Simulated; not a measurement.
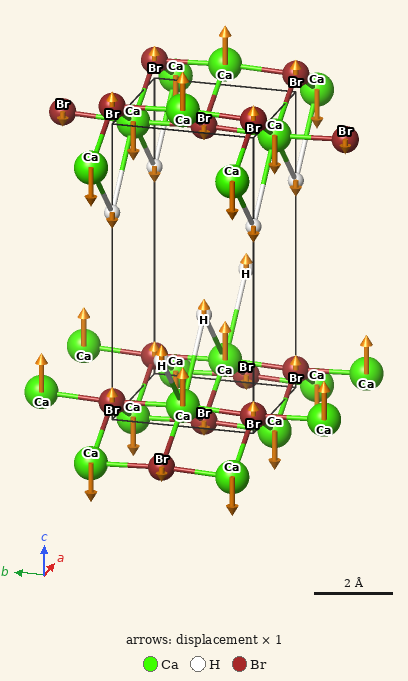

This is a relaxation of solid CaHBr (built on the AlClO type) (coarse preliminary run). The starting structure is drawn; orange arrows show the displacements (the part carried along by the change of the cell is left out), at their true length.

A ball-and-stick model of the cell of the calculation, seen from a free direction.

Case: AlClO type (Pmmn, No. 59).

These are results of DFT PBE, scalar-relativistic, plane waves, PAW, not measurements.

Input file:
```yaml
crystal:
  lattice:
    - [3.8109107091, 0.0, 0.0]
    - [0.0, 3.8214672485, 0.0]
    - [0.0, 0.0, 8.0968656894]
  atoms:
    - { symbol: Ca, position: [0.0, 0.5, 0.07] }
    - { symbol: Ca, position: [0.5, 0.0, 0.93] }
    - { symbol: H, position: [0.5, 0.5, 0.3] }
    - { symbol: H, position: [0.0, 0.0, 0.7] }
    - { symbol: Br, position: [0.5, 0.5, 0.94] }
    - { symbol: Br, position: [0.0, 0.0, 0.06] }
basis:
  ecutwfc: 420
kpoints:
  mp_grid: { grid: [4, 4, 2] }
hamiltonian:
  xc: pbe
scf:
  occupations: { method: gaussian, width: 0.1 }
  lower_state_search: "off"
output:
  forces: true
  stress: true
  eigenvalues: true
relax:
  adjacent_minimum: "off"
  f_tol: 0.04
  max_steps: 70
  cell: { stress_tol: 0.4 }
```

Command:
```bash
dft run input.yaml --threads 1 --pin off --max-ram 2560MiB --backend cpu --events-out ev --progress --plain --runs-dir out
```

What did the optimiser do to the structure, and how much energy did it gain?

Answer. The energy falls by 33.673 eV per cell of the calculation in 23 accepted moves (27 points after the start). Largest force component: 12 eV/Å at the start, 0.032 eV/Å at the end. Pressure: 93.57 GPa at the start and 0.13 GPa at the end. The line search rejected the trial steps at points 17, 25 of the run, counted from 0. The SCF was repeated twice at an unchanged geometry on a basis and grid sized afresh for the cell, which shifted the energy by 0.128 eV per cell of the calculation at most. The largest moves relative to the cell, 1.07 Å, are those of Ca1 and Ca2. Ca1 goes along +c. By element the largest moves are Ca 1.07 Å, H 0.44 Å, Br 0.41 Å. The volume changes by +30.9 %, with a 3.811 → 3.866 Å (+1.4 %), b 3.821 → 5.770 Å (+51.0 %), c 8.097 → 6.920 Å (−14.5 %). Near-neighbour distances that change, for instance: Ca1–Ca2 2.927 → 4.661 Å, Ca1–Br6 1.912 → 2.976 Å, Br5–Br6 2.868 → 3.843 Å, Ca1–Br5 2.177 → 3.064 Å. Bond angles that change, for instance: Ca1–Br5–Ca1 122.2° → 78.2°, Br6–Ca2–Br6 122.2° → 78.2°, Br5–Ca2–Br5 175.1° → 151.5°. The space group stays Pmmn (No. 59). The run took 91 s on 1 thread of Intel(R) Xeon(R) Platinum 8375C CPU @ 2.90GHz (Ice Lake) (shared host), peak memory 0.44 GiB.

Limits of the set-up: without a dispersion correction the spacing of layers or molecules that only dispersion holds together is unreliable.
